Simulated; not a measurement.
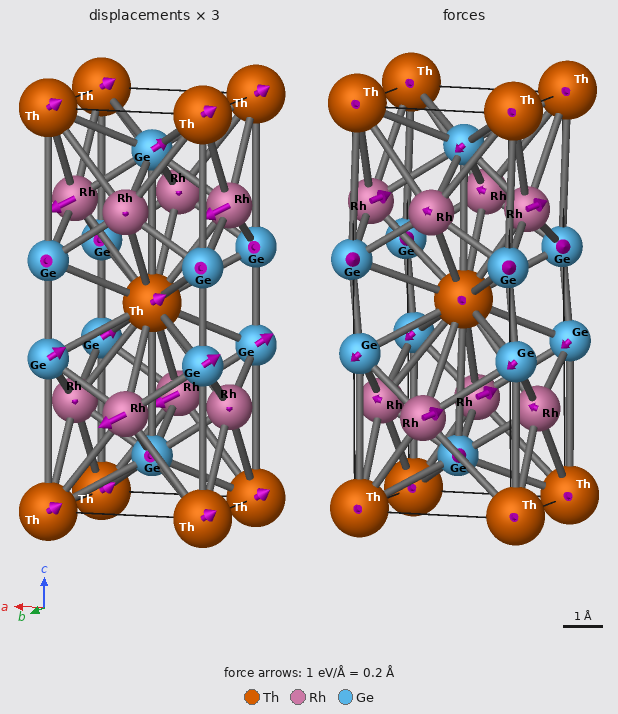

Left: a crystal of ThGe₂Rh₂ (built on the ThCr2Si2 type), with purple arrows for the displacements applied to it (without the part that the change of the cell carries along). Right: the displaced structure with the computed forces. Besides, the cell is strained by +1.5 % roughly along [1 3 0], +1.4 % roughly along [3 −1 1], none along the third axis (volume +2.9 %). Style: ball-and-stick. Shown: the conventional cell (2 times the calculation's cell), from a free direction. Lengths and directions refer to the drawn axes.

The calculation used DFT PBE, scalar-relativistic, plane waves, PAW. Settings: plane-wave cutoff 420 eV; k-point mesh 10 × 10 × 10; occupations gaussian; smearing width 0.05 eV; no spin polarisation.

Q: How do the forces relate to the distortion?

A: Atoms are displaced by up to 0.27 Å (root mean square over those that move 0.18 Å) relative to the cell: Th 0.16 Å roughly along [−3 1 1]. No relaxation follows. It costs 176 meV per atom. Pressure: 0.1 GPa before, 0.7 GPa after. The principal stresses (compression positive) are 4.9 GPa along [1 −2 1], −0.3 GPa roughly along [1 1 0], −2.6 GPa along [2 −2 −1]. The largest force is 3.3 eV/Å, on a Rh atom. The forces mostly point back along the displacements (cosine −0.89). Some distances before and after: Ge–Rh 2.489 → 2.270 to 2.911 Å, Rh–Th 3.350 → 2.993 to 3.599 Å, Ge–Th 3.225 → 2.975 to 3.472 Å, Ge–Th 3.956 → 3.988 to 4.085 Å. The space group (tolerance 0.01 Å) goes from I4/mmm (No. 139) to P1 (No. 1).

Wall time of the runs with 5 atoms in the input: PBE fixed-volume relaxation, 27 s; PBE single point, 58 s. They ran on 4 threads of Arm Neoverse V1. Launch command: `dft run input.yaml --threads 4 --pin off --max-ram 8192MiB --backend cpu --events-out ev --progress --plain --runs-dir out`. This isn't a like-for-like benchmark. The hosts were shared with other jobs. The program was a development build.
